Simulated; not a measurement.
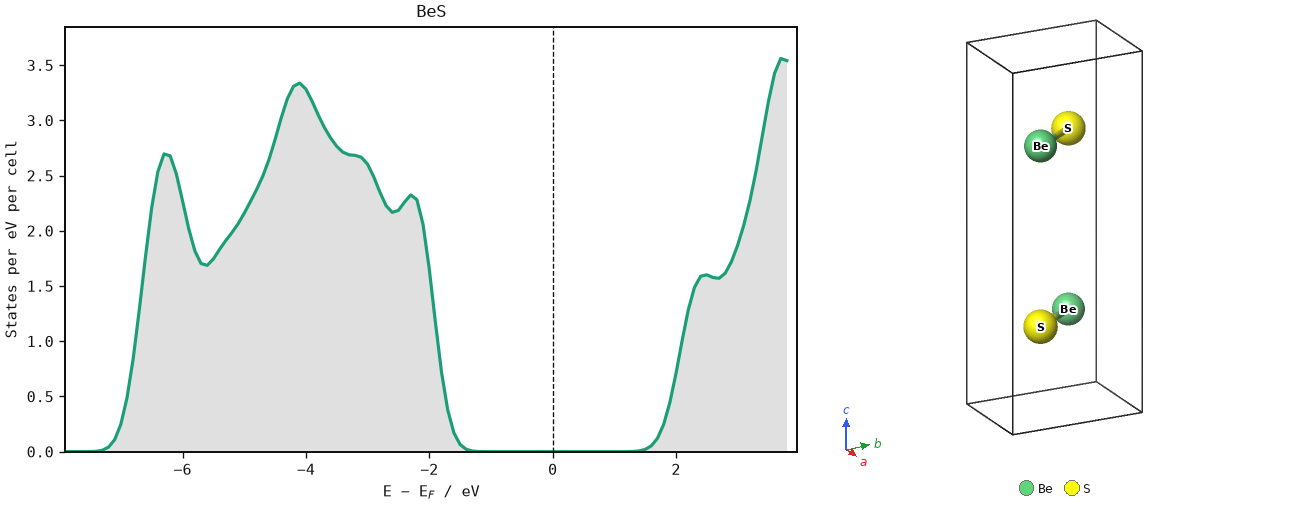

Density of states, beside the structure. Energies are counted from the Fermi level. The DOS curve is built from the levels of the k mesh with Gaussians 0.55 eV wide, which also blur the band edges; ripples of that width can come from the mesh.

System: BeS, space group P6_3/mmc, 4 atoms in the cell, relaxed with r2SCAN.

```cif
data_structure
_symmetry_space_group_name_H-M 'P 1'
_symmetry_Int_Tables_number 1
_cell_length_a 3.4622
_cell_length_b 3.4622
_cell_length_c 6.9924
_cell_angle_alpha 90.000
_cell_angle_beta 90.000
_cell_angle_gamma 120.000
_cell_volume 72.59
loop_
_atom_site_label
_atom_site_type_symbol
_atom_site_fract_x
_atom_site_fract_y
_atom_site_fract_z
_atom_site_occupancy
Be1 Be 0.33333 0.66667 0.25000 1
Be2 Be 0.66667 0.33333 0.75000 1
S1 S 0.66667 0.33333 0.25000 1
S2 S 0.33333 0.66667 0.75000 1
```

PBE, built-in PAW set, no spin polarisation, no spin-orbit coupling, 12×12×4 k mesh, 420 eV cutoff, Fermi-Dirac smearing of 0.02 eV.

Metal or insulator, going by the density of states?

There is a gap; over the k points computed it is 3.88 eV (indirect; the smallest direct gap on the k mesh is 4.12 eV).

Where is the tallest peak of the filled states in the window?

Within the window shown, the tallest peak of the filled states lies 2.1 eV under the valence-band top, at about 3.3 states per eV and cell.

LDA, GGA and most meta-GGA functionals understate gaps. The usual form of BeS is zincblende.

Cost: the PBE band structure behind this (4 atoms in its input) took 7.7 s on 2 threads of AMD EPYC (Zen 3). Command: `dft run input.yaml --threads 2 --pin off --max-ram 2211MiB --backend cpu --events-out ev --progress --plain --runs-dir out`. The host was shared with other jobs. The program was a development build.
